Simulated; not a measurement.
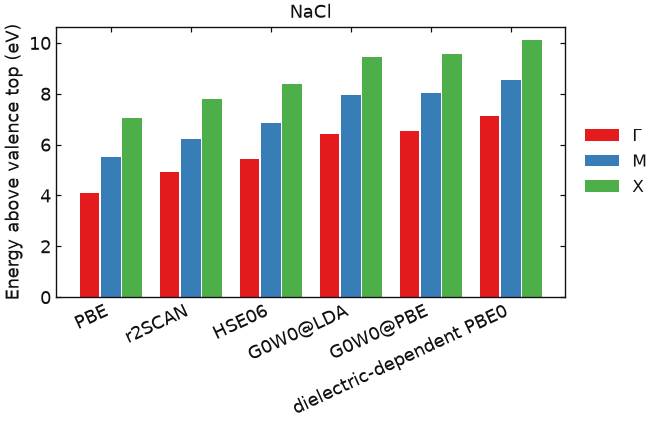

Lowest conduction level at each named k point, counted from the valence-band top at M, by several methods on one cell of CsCl-type NaCl, space group Pm-3m (No. 221), 2 atoms in the cell, relaxed with r2SCAN; cubic a = 3.460 Å. All runs are without spin-orbit coupling and carry no moments.

Question: Does G0W0@PBE shift these levels rigidly from PBE?

Answer: The shifts are +2.43 eV at Γ, +2.51 eV at M and +2.52 eV at X, and at points that aren't plotted +2.56 eV (R): over the named points that both runs hold, a spread of 0.13 eV on a mean of 2.51 eV, so one shift describes them well. Over all 8 corrected points, named or not, the shifts from that run's own start go from +2.43 to +2.66 eV.

Question: How do the methods rank at Γ?

Answer: From low to high: PBE 4.10, r2SCAN 4.92, HSE06 5.43, G0W0@LDA 6.42, G0W0@PBE 6.53, dielectric-dependent PBE0 7.12 eV.

Question: Do the methods agree on which of these conduction levels is lowest?

Answer: Yes: all put it at Γ.

| method | program | Γ (eV) | M (eV) | X (eV) |
| --- | --- | --- | --- | --- |
| PBE | unnamed code | 4.10 | 5.52 | 7.03 |
| r2SCAN | unnamed code | 4.92 | 6.20 | 7.80 |
| HSE06 | unnamed code | 5.43 | 6.84 | 8.40 |
| G0W0@LDA | unnamed code | 6.42 | 7.95 | 9.43 |
| G0W0@PBE | unnamed code | 6.53 | 8.03 | 9.55 |
| dielectric-dependent PBE0 | unnamed code | 7.12 | 8.55 | 10.12 |

Settings. PBE: built-in PAW set, 8×8×8 k mesh, 420 eV cutoff, Fermi-Dirac smearing of 0.02 eV. r2SCAN: built-in PAW set, 8×8×8 k mesh, 500 eV cutoff, fixed occupations. HSE06: built-in PAW set, 6×6×6 k mesh, 420 eV cutoff, fixed occupations. G0W0@LDA: LDA, built-in PAW set, 4×4×4 k mesh, 420 eV cutoff, fixed occupations, G0W0 with empty bands 155, screening cutoff 140 eV and frequency treatment contour deformation. G0W0@PBE: PBE, built-in PAW set, 4×4×4 k mesh, 420 eV cutoff, fixed occupations, G0W0 with empty bands 123, screening cutoff 120 eV and frequency treatment contour deformation. dielectric-dependent PBE0: built-in PAW set, 6×6×6 k mesh, 420 eV cutoff, fixed occupations.

These are six of the 11 methods that were run on this cell. The usual form of NaCl is rocksalt. r2SCAN, HSE06, G0W0@LDA and dielectric-dependent PBE0: the PAW data sets were made with another functional. LDA, GGA and most meta-GGA functionals understate gaps. G0W0@LDA and G0W0@PBE: the k mesh is coarse, so the values aren't converged. The GW runs differ in bands or cutoffs. The GW values are at finite bands, cutoffs and mesh, short of the basis limit.

Time and hardware: 6 timed runs behind this (inputs of 2 atoms) took 0.94 to 19 s of wall time each (median 9.4 s), on 2 to 4 threads of AMD EPYC 7R43 (Zen 3) or Arm Neoverse V1. Among them: PBE band structure, 0.94 s on 4 threads; r2SCAN single point, 1.3 s on 4 threads; HSE06 single point, 17 s on 4 threads. Launch command of the longest: `dft run input.yaml --threads 4 --pin off --max-ram 7372MiB --backend cpu --events-out ev --progress --plain --runs-dir out`. The times give a sense of scale, and aren't a controlled comparison. The hosts were shared with other jobs. The program was a development build.
